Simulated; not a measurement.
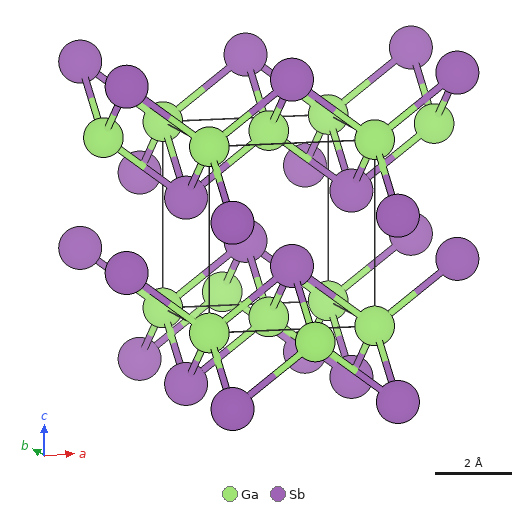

A ball-and-stick picture of a crystal structure, seen slightly off an axis. The conventional unit cell is outlined; an atom on or near a face, edge or corner is repeated at each equivalent position. Bonds that leave the box are completed with the atoms at their other ends. Cell: a = 4.55 Å, b = 4.55 Å, c = 4.99 Å, α = 90.00°, β = 90.00°, γ = 90.00°.

The cell started as a random cell made by a generator, so it need not be a real form of the compound. Earlier steps of the study may have refined or changed the cell and positions. It was run through an electronic-structure code as a DFT input.

Give a description of the structure.

Composition: GaSb. It is primitive tetragonal, space group P4/nmm (No. 129). The cell holds 4 atoms (2 Ga, 2 Sb), Z = 2. Ga is linked to four Sb in a tetrahedral arrangement at about 2.8 Å. Sb is coordinated by four Ga at about 2.8 Å. The contacts within bonding distance build GaSb layers parallel to (001).

Level of theory: DFT PBE, scalar-relativistic, plane waves, PAW. Settings were wavefunction cutoff 420 eV, k-point mesh 10×10×10, Gaussian smearing of 0.1 eV, no spin polarisation.

What is the electronic character?

No gap: in this calculation bands cross the Fermi level.

State the Bader charges by element.

Ga +0.23 e; Sb -0.23 e.

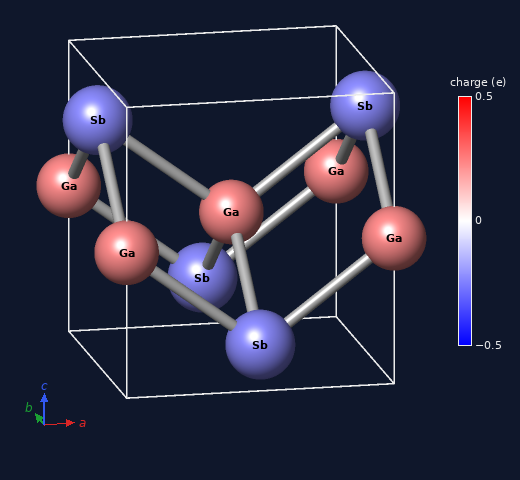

The atoms coloured by those charges. The run's cell of 4 atoms is drawn, so axes and origin can differ from the first picture.

Does this geometry sit at a stationary point of the energy?

Yes. All forces vanish to within 0.01 eV/Å. The pressure is 0.0 GPa, close to zero.

Timing: the PBE single point behind this (4 atoms in its input) took 97 s on one thread of Intel Xeon at 2.7 GHz, with a peak memory of 0.77 GiB. The command was `dft run input.yaml --threads 1 --pin off --max-ram 2560MiB --backend cpu --events-out ev --progress --plain --runs-dir out`. The host was shared with other jobs. The program was a development build.
